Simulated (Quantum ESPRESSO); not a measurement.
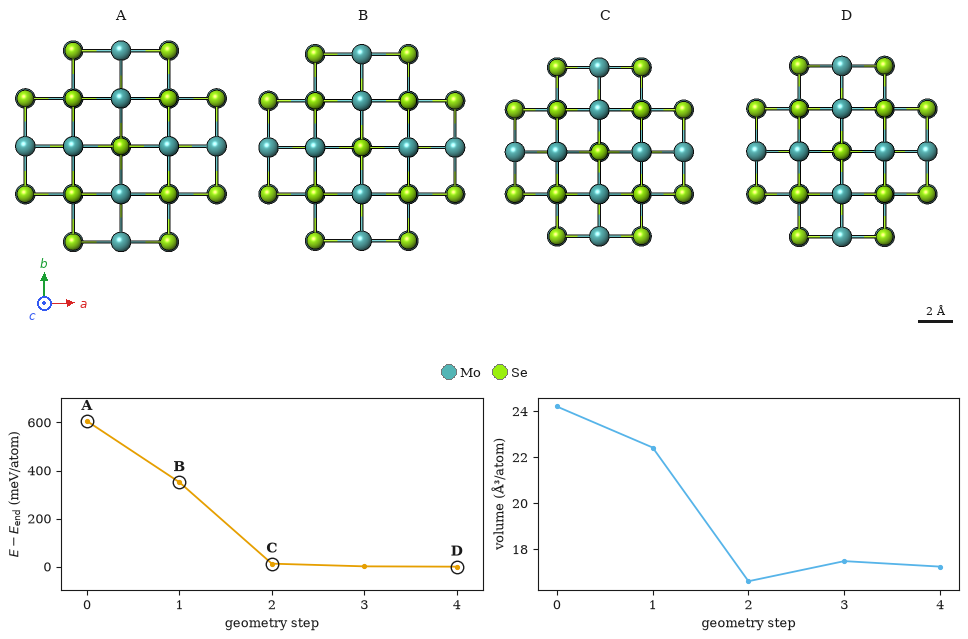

Frames of a relaxation of a crystal of MoSe (a generated structure, set up in Fm-3m), marked on the history of the run. The picture is a ball-and-stick view of the conventional cell (4 times the calculation's cell), seen along the c axis. Lengths and directions refer to the drawn axes.

The run lets cell and atoms move.

Method: Kohn-Sham DFT of a periodic cell, PBE with D3(BJ), GBRV 1.5 PBE (Quantum ESPRESSO).

Input
```python
import numpy as np
from ase.calculators.espresso import Espresso, EspressoProfile
from ase.io import read

atoms = read('MoSe.cif')

input_data = {
    'control': {'calculation': 'scf', 'prefix': 'pwscf', 'outdir': './tmp', 'tprnfor': True, 'tstress': True, 'disk_io': 'low'},
    'system': {'ecutwfc': 45.0, 'ecutrho': 360.0, 'nbnd': 16, 'occupations': 'smearing', 'smearing': 'mv', 'degauss': 0.00367493, 'vdw_corr': 'grimme-d3', 'dftd3_version': 4},
    'electrons': {'conv_thr': 4e-10, 'electron_maxstep': 120, 'mixing_beta': 0.5},
}
pseudopotentials = {'Mo': 'mo_pbe_v1.uspp.F.UPF', 'Se': 'se_pbe_v1.uspp.F.UPF'}
profile = EspressoProfile(command='pw.x', pseudo_dir='pseudo')
dft = Espresso(profile=profile, input_data=input_data, pseudopotentials=pseudopotentials, kpts=(8, 8, 8), koffset=(0, 0, 0))
atoms.calc = dft

from ase.optimize import LBFGS
from ase.filters import FrechetCellFilter
done = LBFGS(FrechetCellFilter(atoms), trajectory='opt.traj').run(fmax=0.02, steps=30)
print('converged', done)
print('cell (A)', np.round(atoms.cell.cellpar(), 5))
print(f'energy {atoms.get_potential_energy():.8f} eV')
print('forces (eV/A)')
print(np.round(atoms.get_forces(), 6))
print('stress (eV/A^3, Voigt)')
print(np.round(atoms.get_stress(), 8))
print(f'Fermi level {dft.get_fermi_level():.4f} eV')
```

Launched with:
```bash
OMP_NUM_THREADS=1 python run.py
```

Question: Describe the path.

Answer: The atoms keep their places relative to the cell (all moves are under 0.005 Å). The volume changes by −28.8 %, with a = b = c 5.786 → 5.168 Å (−10.7 %). Some distances before and after: Mo–Se 2.893 → 2.584 Å. The space group stays Fm-3m (No. 225). Over 4 geometry steps the energy falls by 606 meV per atom. All forces vanish by symmetry, so only the cell relaxes. The pressure goes from −23.63 to −0.11 GPa. From step 0 to 1: volume −7.4 %, energy −255 meV per atom. From step 1 to 2: volume −25.9 %, energy −339 meV per atom. From step 2 to 4: volume +3.8 %, energy −12.5 meV per atom.

```tsv
step	E − E(0), meV/atom	pressure, GPa	volume, Å³/atom
0	0.00	-23.63	24.210
1	-254.51	-22.15	22.426
2	-593.42	6.17	16.614
3	-604.63	-2.15	17.488
4	-605.96	-0.11	17.249
```

Run time: the PBE+D3(BJ) cell relaxation behind this (2 atoms in its input) took 2 min on one thread of Intel Xeon Platinum 8488C (Sapphire Rapids). The host was shared with other jobs. The version of Quantum ESPRESSO was 7.5.
